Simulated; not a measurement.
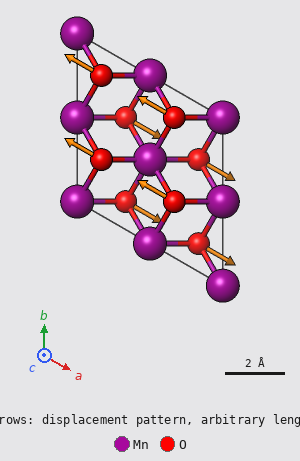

Normal modes of a free-standing layer of MnO₂ (a generated structure), at the zone centre. The optical levels lie at 404 (×2), 494 (×2), 565, 610 cm⁻¹. One mode is drawn. The orange arrows give the relative displacements of the atoms. The picture is a ball-and-stick view of the 2 × 2 repeat of the cell, outlined in the plane, without the vacuum, seen along the c axis.

All numbers below come from DFT PBE, scalar-relativistic, plane waves, PAW. Settings: plane-wave cutoff 420 eV; k-point mesh 12 × 12 × 1; occupations gaussian; smearing width 0.02 eV; collinear spin.

Frequencies are those without the non-analytic (LO–TO) term.

To which level does it belong?

Answer. The level at 494 cm⁻¹. This is the E_g mode (doubly degenerate; one member of the set is drawn), optical level 2 of 4, counted from below, Raman-active by symmetry. The Mn atoms stay at rest; all motion is along a of the drawn cell; atoms of one kind move against one another, with no net shift of their sublattice; it stretches the shortest Mn–O bonds (1.92 Å).

Time and hardware: the PBE phonon run behind this took 3.1 min (wall time) on one thread of Arm Neoverse V1, with a peak memory of 1.1 GiB. Command: `dft run input.yaml --threads 1 --pin off --max-ram 2048MiB --backend cpu --events-out ev --progress --plain --runs-dir out`. The host was shared with other jobs. The program was a development build.
